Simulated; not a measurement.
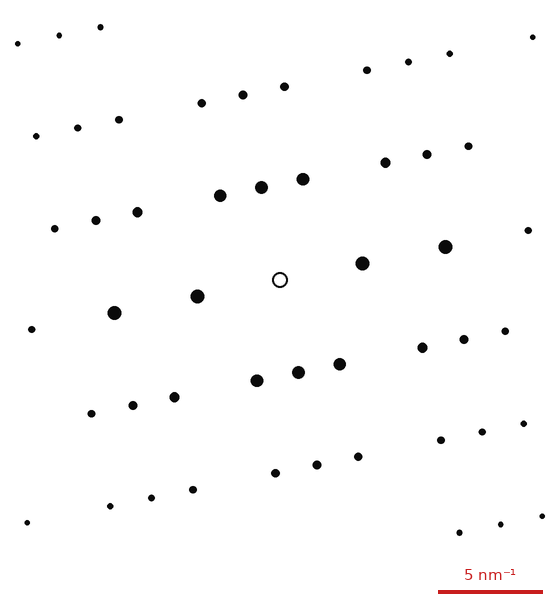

Simulated selected-area electron diffraction pattern (80 kV, kinematic approximation, thin crystal, B = 0.5 Å² for all atoms).

Phase: Rh, space group Pm-3n (No. 223), a = 4.918 Å. Structure: the end point of a relaxation with DFT, RPBE, plane waves (420 eV) with PAW, scalar-relativistic; the starting structure was generated, so it need not be a known form of this composition.

Question: Which low-index zone axis gives this pattern?

Answer: The spots form a rectangular net whose two shortest vectors correspond to d = 4.92 Å and 2.20 Å, 90.0° apart. They index as 0 0 1 (itself extinct) and 1 -2 0, so the zone axis is [210] (or an equivalent direction of <210>).

Question: Which reflections of this zone are missing, and why?

Answer: A glide plane extinguishes reflections such as 1 -2 -2, 1 -2 2; a screw axis and a glide plane both extinguish reflections such as 0 0 1, 0 0 3, 0 0 5; reflections such as 1 -2 6, 3 -6 -2 are allowed by the space group but vanish because the atoms sit on special positions; reflections such as 2 -4 -2, 2 -4 2 are allowed by the space group alone, but for these atoms absent or too weak to see. In a thicker crystal double diffraction can put intensity into those places emptied by glide planes or screw axes that lie on the net of the visible spots, but never into those emptied by centring.

Question: List the strongest reflections.

Answer: Strongest reflections with d > 0.80 Å, one of each family (|F|² from tabulated Gaussian fits of the electron scattering factors, times a small damping for the curvature of the Ewald sphere):

```
   hkl  d (Å)  I (strongest = 100)
 0 0 2  2.459                  100
 0 0 4  1.229                   94
1 -2 0  2.199                   84
1 -2 1  2.008                   72
1 -2 3  1.314                   28
2 -4 0  1.100                   17
```

Timing: the RPBE relaxation behind this (8 atoms in its input) took 18 s on 4 threads of Arm Neoverse V1, with a peak memory of 0.59 GiB. The command was `dft run input.yaml --threads 4 --pin off --max-ram 8192MiB --backend cpu --events-out ev --progress --plain --runs-dir out`. The host was shared, so the time is rough. The program was a development build.
